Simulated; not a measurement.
**Energy of TaN along an even scaling of the cell**

System: TaN (F-43m, 2 atoms in the cell).
Method: DFT r2SCAN, scalar-relativistic, plane waves, PAW, spin-polarised.

The 6 runs differ only in the geometry, by an even scaling of the cell at fixed fractional positions. The structure was built on a prototype by a generator; it need not be a known phase.

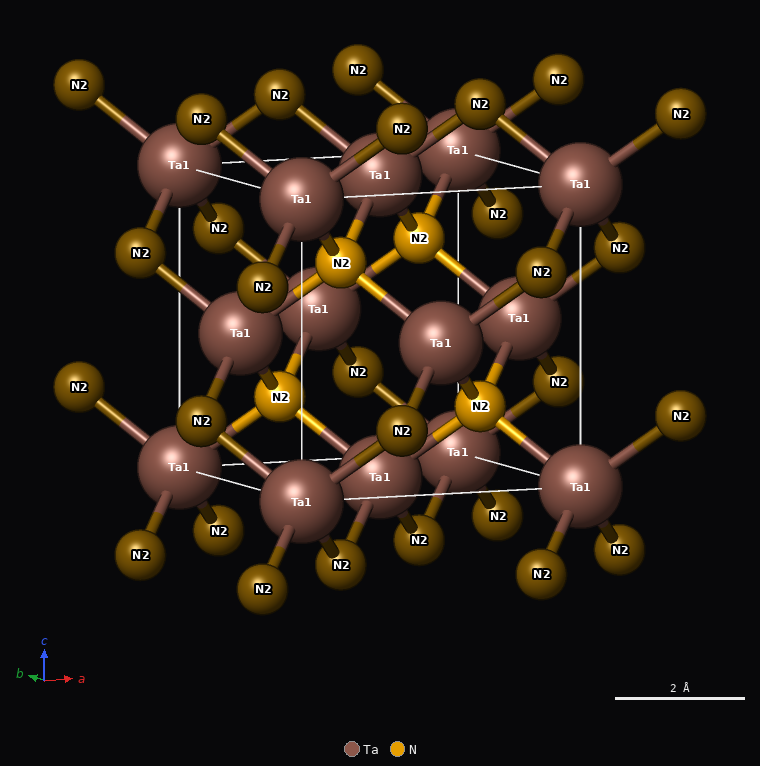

Figure 1. The structure of run 4 (ball-and-stick view of the cell 4 times as large as that of the calculation, set on its symmetry axes, seen slightly off an axis; neighbours outside the cell are drawn fainter; atoms are numbered from 1 in the order of the input). An atom can appear more than once, as a periodic image.

**Input of run 4**
```yaml
crystal:
  lattice:
    - [0.0, 2.3665051011, 2.3665051011]
    - [2.3665051011, 0.0, 2.3665051011]
    - [2.3665051011, 2.3665051011, 0.0]
  atoms:
    - { symbol: Ta, position: [0.0, 0.0, 0.0], spin: 0.05 }
    - { symbol: "N", position: [0.25, 0.25, 0.25] }
basis:
  ecutwfc: 500
  ecutrho_ratio: 4
kpoints:
  mp_grid: { grid: [12, 12, 12] }
hamiltonian:
  xc: r2scan
scf:
  occupations: { method: gaussian, width: 0.05 }
output:
  forces: true
  stress: true
  eigenvalues: true
  populations: true
magnetization:
  spin_polarized: true
```

Command:
```bash
dft run input.yaml --threads 2 --pin off --max-ram 2662MiB --backend cpu --events-out ev --progress --plain --runs-dir out
```

Lattice vectors (Å) and fractional positions of run 4:
```
   0.000000    2.366505    2.366505
   2.366505    0.000000    2.366505
   2.366505    2.366505    0.000000
Ta  0.000000  0.000000  0.000000
N   0.250000  0.250000  0.250000
```

Run 3 differs from it as follows:
```diff
-    - [0.0, 2.3665051011, 2.3665051011]
-    - [2.3665051011, 0.0, 2.3665051011]
-    - [2.3665051011, 2.3665051011, 0.0]
+    - [0.0, 2.3575646433, 2.3575646433]
+    - [2.3575646433, 0.0, 2.3575646433]
+    - [2.3575646433, 2.3575646433, 0.0]
```

**Results, with one run withheld**

| run | volume per atom (Å³) | free energy per atom, from the lowest run given (meV) | pressure (GPa) |
| --- | --- | --- | --- |
| 1 | 12.723 | 18.75 | 11.73 |
| 2 | 12.988 | 4.53 | 5.57 |
| 3 | 13.104 | ? | ? |
| 4 | 13.253 | 0.00 | 0.00 |
| 5 | 13.518 | 4.20 | −5.00 |
| 6 | 14.181 | 47.34 | −15.40 |

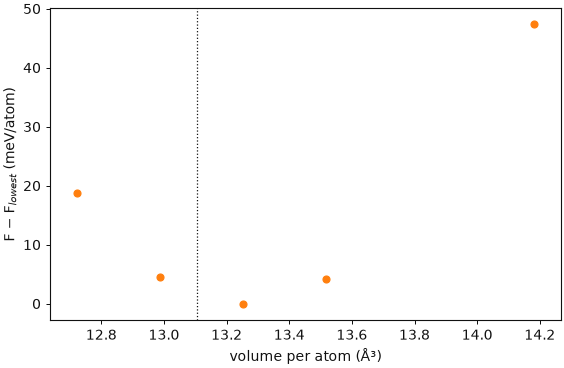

Figure 2. Free energy per atom of the runs given; the dotted line marks run 3.

Fit the runs given and predict run 3.

A cubic polynomial in V^(−2/3) (the Birch–Murnaghan form), fitted to the 5 runs given, misses them by under 0.01 meV per atom. With x = V^(−2/3) − 0.17799 Å⁻², it reads F = 0.25281 − 875.35 x + 7.6751e+05 x² + 6.7604e+05 x³ (meV per atom). At run 3 it gives 1.41 meV per atom, and the run itself gives 1.43. The slope of the fit gives a pressure −dF/dV of 3.06 GPa there, and the run prints 3.07 GPa. The fit has its minimum at 13.253 Å³ per atom, where V d²F/dV² gives 263 GPa: the bulk modulus at this level, since symmetry fixes the shape and the positions.

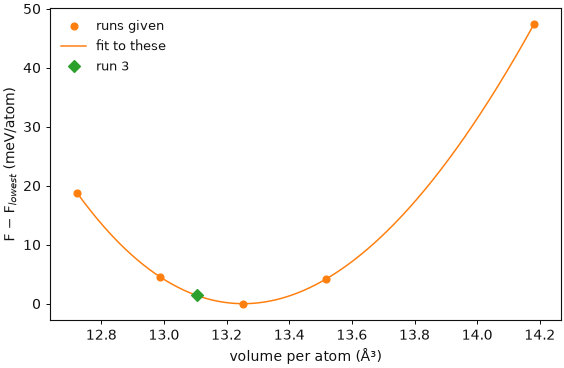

Figure 3. The fit and the withheld run.

**Output, shortened to warnings, some set-up lines, iterations and results (run 3)**
```
WARN: the starting moments were not kept: the SCF closed with an absolute magnetisation of 4.1e-6 μB, where they sum to 0.05 μB in size (1 site). That is at most 0.1 of that sum. Measured as dr2_m measures the in/out step, that magnetisation stands 3.1e-12 eV from none, at or under the dr2_threshold of 1.0e-7 eV: it is no larger than a step whose dr2_m would equal this threshold. The system may …
Basis set: ecut = 500 eV, 645 PW (Γ), exchange–correlation on 100×100×100 points (64 copies of the dense FFT grid, shifted against one another)
Symmetry: 24 space group operations
k-points: 72 of 1728 (time reversal used)
Initial density: superposition of atomic densities (chi_scale 0.1, normalization cell, long waves kept (reshape's long-wave potential 0.00 eV rms))
[...]
SCF iter   1: F=—  HF=-10330.880145 eV  |F-HF|=—  |Δ(HF+E_count)|=         —  Δρ=3.54e-2 (↑3.54e-2 ↓3.53e-2)  dr2=1.49e0  dr2_τ=8.14e-2  dr2_m=3.19e-5  M=0.039 μB ∫|m|=0.039 …
SCF iter   2: F=—  HF=-10330.730864 eV  |F-HF|=—  |Δ(HF+E_count)|=   1.49e-1  Δρ=2.31e-2 (↑2.31e-2 ↓2.30e-2)  dr2=5.59e-1  dr2_τ=6.54e-3  dr2_m=2.32e-6  M=0.039 μB ∫|m|=0.039 …
SCF iter   3: F=—  HF=-10330.697386 eV  |F-HF|=—  |Δ(HF+E_count)|=   3.35e-2  Δρ=1.20e-2 (↑1.20e-2 ↓1.19e-2)  dr2=7.28e-2  dr2_τ=2.03e-3  dr2_m=4.61e-6  M=0.034 μB ∫|m|=0.034 …
SCF iter   4: F=—  HF=-10330.735180 eV  |F-HF|=—  |Δ(HF+E_count)|=         —  Δρ=7.33e-3 (↑7.33e-3 ↓7.27e-3)  dr2=2.76e-2  dr2_τ=4.85e-4  dr2_m=3.68e-5  M=0.018 μB ∫|m|=0.018 …
SCF iter   5: F=—  HF=-10330.746709 eV  |F-HF|=—  |Δ(HF+E_count)|=   1.15e-2  Δρ=5.18e-3 (↑5.18e-3 ↓5.12e-3)  dr2=1.35e-2  dr2_τ=2.70e-4  dr2_m=2.40e-5  M=0.011 μB ∫|m|=0.011 …
[... 10 lines ...]
SCF iter  16: F=—  HF=-10330.758567 eV  |F-HF|=—  |Δ(HF+E_count)|=  7.64e-11  Δρ=3.46e-7 (↑3.43e-7 ↓3.46e-7)  dr2=4.84e-13  dr2_τ=3.57e-12  dr2_m=2.82e-11  M=0.000 μB …
SCF iter  17: F=—  HF=-10330.758567 eV  |F-HF|=—  |Δ(HF+E_count)|=  1.46e-11  Δρ=3.32e-7 (↑3.26e-7 ↓3.32e-7)  dr2=3.97e-13  dr2_τ=3.37e-12  dr2_m=2.57e-11  M=0.000 μB …
SCF iter  18: F=—  HF=-10330.758567 eV  |F-HF|=—  |Δ(HF+E_count)|=  2.91e-11  Δρ=3.58e-7 (↑3.55e-7 ↓3.58e-7)  dr2=4.38e-13  dr2_τ=3.90e-12  dr2_m=3.02e-11  M=0.000 μB …
SCF iter  19: F=-10330.758567 eV  HF=-10330.758567 eV  |F-HF|=7.28e-12  |Δ(HF+E_count)|=  1.58e-10  Δρ=8.19e-8 (↑6.12e-8 ↓8.19e-8)  dr2=1.71e-13  dr2_τ=2.53e-13  …
SCF 1 converged in 19 iterations: F = -10330.758567 eV  dr2 = 1.71e-13
WARN: the starting moments were not kept: the SCF closed with an absolute magnetisation of 4.1e-6 μB, where they sum to 0.05 μB in size (1 site). That is at most 0.1 of that sum. Measured as dr2_m measures the in/out step, that magnetisation stands 3.1e-12 eV from none, at or under the …
this state was not tested for a lower state beside it, because the mixer in use, unlike msr1, does not test its closes by its own steps (another_mixer; see scf.mixing.algorithm and scf.lower_state_search)
SCF converged after 19 iterations
Magnetization: 0.0000 μB (9.0000 up, 9.0000 down)
Absolute magnetization: 0.0000 μB (∫|ρ↑−ρ↓|, with the PAW one-centre terms)
Spin contamination: 0.0000 ħ² per cell (⟨S²⟩ above its minimum at these occupations)
Per-site moments (μB) at R_I (Å): [(1.5963380330633234e-6, 0.8422057347667419), (5.884676147286172e-8, 0.8422057347667419)]
Free energy (F): -10330.758567 eV
Harris-Foulkes:  -10330.758567 eV  (|F-HF|=7.28e-12)
Internal energy: -10330.756622 eV  (E = F + TS)
E sigma→0 (E₀):  -10330.757595 eV
Entropy (-TS):   -0.001945 eV (-0.973 meV/atom)
Fermi energy:    17.079066 eV
--- Per-component energies (eV) ---
  E_band       = -139.005888
  E_kinetic    = 499.971918
  E_local      = -844.525797  (includes V_loc(G=0)·N_el)
[...]
```

Warnings of the run: starting moments were lost or changed; no lower state was ruled out. Spin–orbit coupling is left out, which matters for Ta.

Time and hardware: 6 timed runs behind this (r2SCAN single point; inputs of 2 atoms) needed 9.1 to 14 s of wall time each (median 9.8 s), on 2 threads of Arm Neoverse V2. The hosts were shared, so the times are rough. The program was a development build.
